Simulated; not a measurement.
KF: band-structure calculation (part 2 of 2)

Continued. System: KF (P2₁/m, 4 atoms in the cell). Method: DFT, HSE06, plane waves, PAW, no spin polarisation; cutoff 420 eV, 6×6×4 k-mesh, fixed occupations. The structure was built on a prototype by a generator. The geometry comes from this level: r2SCAN (a point of a series of strains). It belongs to a series of runs on one base structure; here: shear_xy strain +4.0%.

Geometry of the input (Å; fractional positions):
```
4.4850  0.0897  0.0000
-2.1648  3.8393  0.0000
0.0000  0.0000  5.2713
K  0.3275  0.6670  -0.0625
K  0.6725  0.3330  0.4375
F  0.3283  0.6668  0.4375
F  0.6717  0.3332  0.9375
```

## Output, continued
```
--- Per-component energies (eV) ---
  E_band       = -355.148211
  E_kinetic    = 928.869777
  E_local      = -2613.980618  (includes V_loc(G=0)·N_el)
  E_nonlocal   = 169.198729
  E_hartree    = 978.967822
  E_xc         = -346.011121
  E_vxc        = -426.748222  (∫ρ·V_xc dr)
  E_exx        = -101.678091  (= α·E_x^exact, valence–valence)
  E_paw        = -1951.871689  (= ΣΔE_a)
  E_vpaw       = -167.070740  (= ΣTr[D̂ρ^β])
  E_aug_tail   = 0.004088  (compensation charges beyond the density's cutoff)
  E_ewald      = -1761.978126
  E_core_change = -0.342651  (= ΣΔE_core)
  E_smearing   = -0.000000  (= −TS)
  E_closure    = -0.000000  (closes the sum)
  Σ components = -4698.821880   (vs F -4698.821880, Δ=-9.09e-13)
--- Forces (eV/Å), atoms counted from 1 ---
  atom   1  K      0.00121806     0.00028338     0.00000000
  atom   2  K     -0.00121806    -0.00028338     0.00000000
  atom   3  F      0.00206686     0.00048916     0.00000000
  atom   4  F     -0.00206686    -0.00048916     0.00000000
  max |Σ_I F_I| component: 1.08e-19 eV/Å
--- Stress (GPa, compression-positive) ---
        0.500820      -0.080028       0.000000
       -0.080028       0.525486       0.000000
        0.000000       0.000000       0.763776
  P = ⅓ Tr σ = 0.5967 GPa (5.967 kbar)
--- Band table (eV; the first three rows and the last of 60) ---
  k-point 0: bands = ["-29.0073", "-28.8864", "-21.5796", "-21.5502", "-11.4523", "-11.2218", "-11.2068", "-11.0232", "-11.0118", "-10.9104", "-1.6499", "-1.6463", "-1.6407", "-1.6369", "-1.4848", "-1.3447", "5.9277", "10.6963", "11.3646", "11.5576", "11.5845"]
  k-point 1: bands = ["-28.9879", "-28.9023", "-21.5900", "-21.5688", "-11.2976", "-11.1902", "-11.1790", "-11.0490", "-11.0417", "-10.9082", "-1.6672", "-1.6608", "-1.6575", "-1.6552", "-1.6512", "-1.5921", "6.3951", "9.2047", "11.3585", "11.6683", "12.2370"]
  k-point 2: bands = ["-28.9434", "-28.9434", "-21.5939", "-21.5939", "-11.1151", "-11.1151", "-11.1130", "-11.1130", "-11.0228", "-11.0228", "-1.8360", "-1.8360", "-1.6719", "-1.6719", "-1.6681", "-1.6681", "7.5708", "7.5708", "11.7646", "11.7646", "12.0385"]
  k-point 59: bands = ["-28.9254", "-28.9254", "-21.6472", "-21.6472", "-11.1677", "-11.1677", "-11.1373", "-11.1373", "-10.9478", "-10.9478", "-1.9609", "-1.9609", "-1.6452", "-1.6452", "-1.5081", "-1.5081", "8.6565", "8.6565", "11.6216", "11.6216", "11.8444"]
```

## File bands.tsv
```
# k_distance	band_0	band_1	band_2	band_3	band_4	band_5	band_6	band_7	band_8	band_9	band_10	band_11	band_12	band_13	band_14	band_15	band_16	band_17	band_18	band_19	band_20
# fermi_ev = -1.344671
# lock_threshold_ev = 1e-6
# [0, 0, 0] at k_distance = 0.000000
# [0.5, 0, 0] at k_distance = 0.795179
# [0.3333333333, 0.3333333333, 0] at k_distance = 1.270457
# [0, 0, 0.5] at k_distance = 2.365114
# [0.5, 0, 0.5] at k_distance = 3.160292
# [0.3333333333, 0.3333333333, 0.5] at k_distance = 3.635571
# levels_relative_to = fermi_ev
# free_energy_ev = -4698.821880
# largest_residual_norms_ev = 1.451e-4 1.951e-4 2.682e-4 2.592e-4 7.236e-4 5.224e-4 5.653e-4 5.374e-4 3.876e-4 3.157e-4 2.227e-3 2.327e-3 2.452e-3 1.972e-3 2.617e-3 2.623e-3 1.773e-3 1.777e-3 1.537e-3 1.540e-3 1.303e-3
0.000000	-27.662654	-27.541686	-20.234882	-20.205508	-10.107607	-9.877134	-9.862175	-9.678551	-9.667145	-9.565684	-0.305199	-0.301677	-0.295989	-0.292231	-0.140097	0.000000	7.272367	12.040933	12.709250	12.902272	12.929186
0.795179	-27.606410	-27.566219	-20.280665	-20.270358	-9.945543	-9.916706	-9.784352	-9.738429	-9.676728	-9.633425	-0.445262	-0.361672	-0.176032	-0.123171	-0.112064	-0.081177	9.147206	11.015017	11.117466	11.966998	13.267654
1.270457	-27.583481	-27.583392	-20.280926	-20.280564	-10.037049	-9.825167	-9.824695	-9.708661	-9.675173	-9.662141	-0.395195	-0.388896	-0.183257	-0.104658	-0.101184	-0.058015	9.129515	10.413463	12.203929	12.369720	12.976551
2.365114	-27.598755	-27.598755	-20.249232	-20.249232	-9.770433	-9.770433	-9.768303	-9.768303	-9.678111	-9.678111	-0.491283	-0.491283	-0.327235	-0.327235	-0.323419	-0.323419	8.915518	8.915518	13.109312	13.109312	13.383195
3.160292	-27.582274	-27.582274	-20.305334	-20.305334	-9.811298	-9.811298	-9.777538	-9.777538	-9.587163	-9.587163	-0.639085	-0.639085	-0.313129	-0.313129	-0.169702	-0.169702	9.931362	9.931362	12.700217	12.700217	13.446210
3.635571	-27.579328	-27.579328	-20.310624	-20.310624	-9.872039	-9.872039	-9.756213	-9.756213	-9.566369	-9.566369	-0.633797	-0.633797	-0.305465	-0.305465	-0.148694	-0.148694	9.887900	9.887900	12.589854	12.589854	13.756563
```

## File rho_z.tsv
```
# z_ang	rho[e/angstrom^3]
# format = dft-planar-average/11
# lattice	4.485002217	0.089700044	0.000000000
# lattice	-2.164818591	3.839275834	0.000000000
# lattice	0.000000000	0.000000000	5.271295640
# sites	4
# site	19	0.024808668	2.590145936	-0.329455977
# site	19	2.295374957	1.338829942	2.306191842
# site	9	0.028707381	2.589664019	2.306191842
# site	9	2.291476244	1.339311859	4.941839662
0.000000	6.268891e-1
0.146425	4.236365e-1
0.292850	2.613955e-1
0.439275	1.516627e-1
0.585700	8.530156e-2
0.732124	4.990519e-2
0.878549	3.387343e-2
1.024974	3.096922e-2
1.171399	3.998824e-2
1.317824	6.455883e-2
1.464249	1.137858e-1
1.610674	2.004081e-1
1.757099	3.357771e-1
1.903523	5.225997e-1
2.049948	7.277043e-1
2.196373	8.789497e-1
2.342798	9.128513e-1
2.489223	8.148764e-1
2.635648	6.268891e-1
2.782073	4.236365e-1
2.928498	2.613955e-1
3.074922	1.516627e-1
3.221347	8.530156e-2
3.367772	4.990519e-2
3.514197	3.387343e-2
3.660622	3.096922e-2
3.807047	3.998824e-2
3.953472	6.455883e-2
4.099897	1.137858e-1
4.246321	2.004081e-1
4.392746	3.357771e-1
4.539171	5.225997e-1
4.685596	7.277043e-1
4.832021	8.789497e-1
4.978446	9.128513e-1
5.124871	8.148764e-1
```

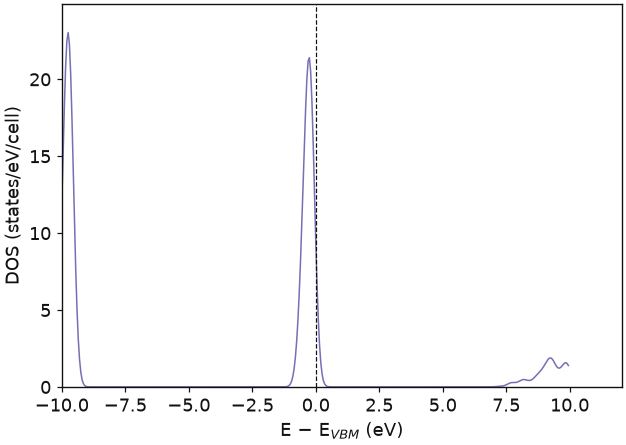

Figure 1. Density of states (the curve is built from the levels of the k mesh with Gaussians 0.4 eV wide, which also blur the band edges), with energies from the valence-band top. There is a gap of 7.27 eV on the k-point mesh. Small ripples come from the finite k-point mesh.

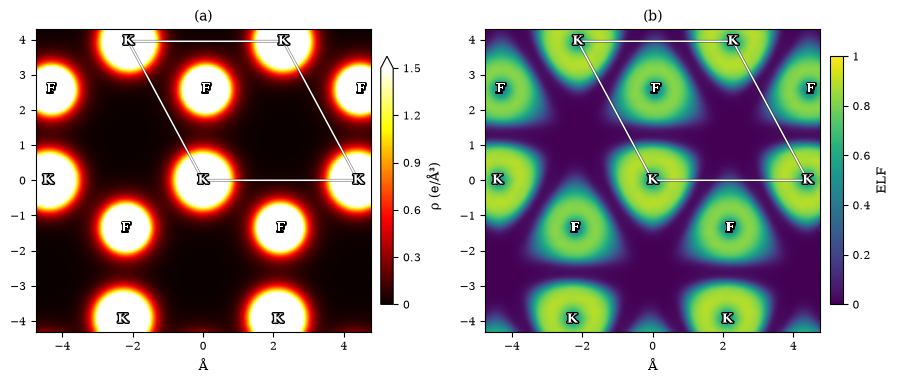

Figure 2. (a) valence electron density; (b) electron localisation function on the (010) plane of the conventional cell. Atoms in the plane: K and F. K–F (2.59 Å): ρ is about 0.14 e/Å³ halfway; the ELF is about 0.05 at the midpoint (a closed-shell, largely ionic contact). The density dies away to nearly zero in the voids. The strong features right at K lie inside the PAW spheres (semicore, d or f shells) and say nothing about bonding. In a PAW calculation such maps are meaningful between the atoms, not at the nuclei.

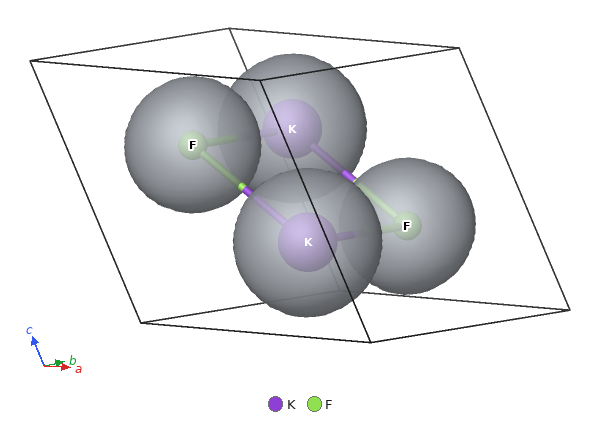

Figure 3. Isosurface of the valence pseudo-density at 0.2 e/Å³ (grey), seen at an oblique angle. Sticks mark near contacts. The outline is the cell set on symmetry axes. At this value the density breaks into separate islands; it holds about 90 % of the electrons treated as valence (semicore included). It is pinched off along the K–F (2.59 Å) and K–F (2.64 Å) contacts. On the grid the lowest density along these lines, outside the cores, is 0.14 e/Å³ (K–F, 2.59 Å) and 0.13 e/Å³ (K–F, 2.64 Å).

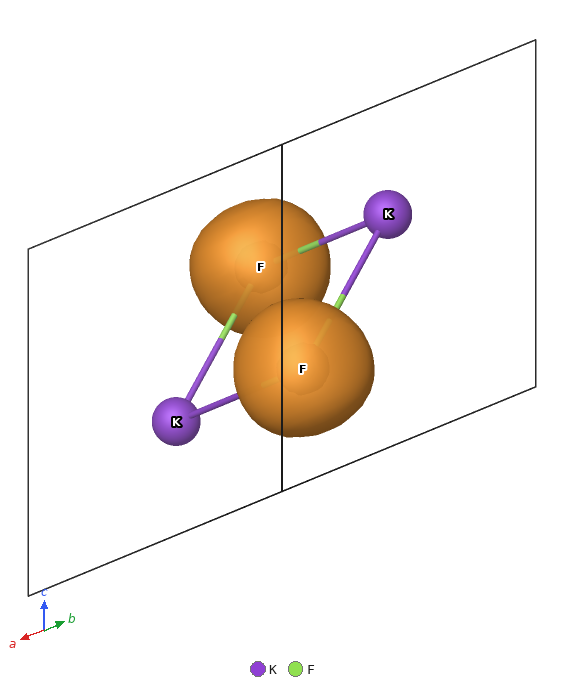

Figure 4. Isosurface of the electron localisation function at 0.7 (orange), seen along [110]. Core shells and regions of very low density are left out. Sticks mark near contacts. The outline is the cell set on symmetry axes. Along the contacts the grid gives the following. K–F (2.59 Å): the ELF is about 0 at the midpoint (ionic bonding with no shared pair). K–F (2.64 Å): the ELF is about 0 at the midpoint, as expected for ionic bonding with no shared pair.

Time and hardware: the HSE06 single point behind this (4 atoms in its input) needed 97 s on 4 threads of Arm Neoverse V1, with a peak memory of 3.3 GiB. The command was `dft run input.yaml --threads 4 --pin off --max-ram 4608MiB --backend cpu --events-out ev --progress --plain --runs-dir out`. The host was shared, and the program was a development build.
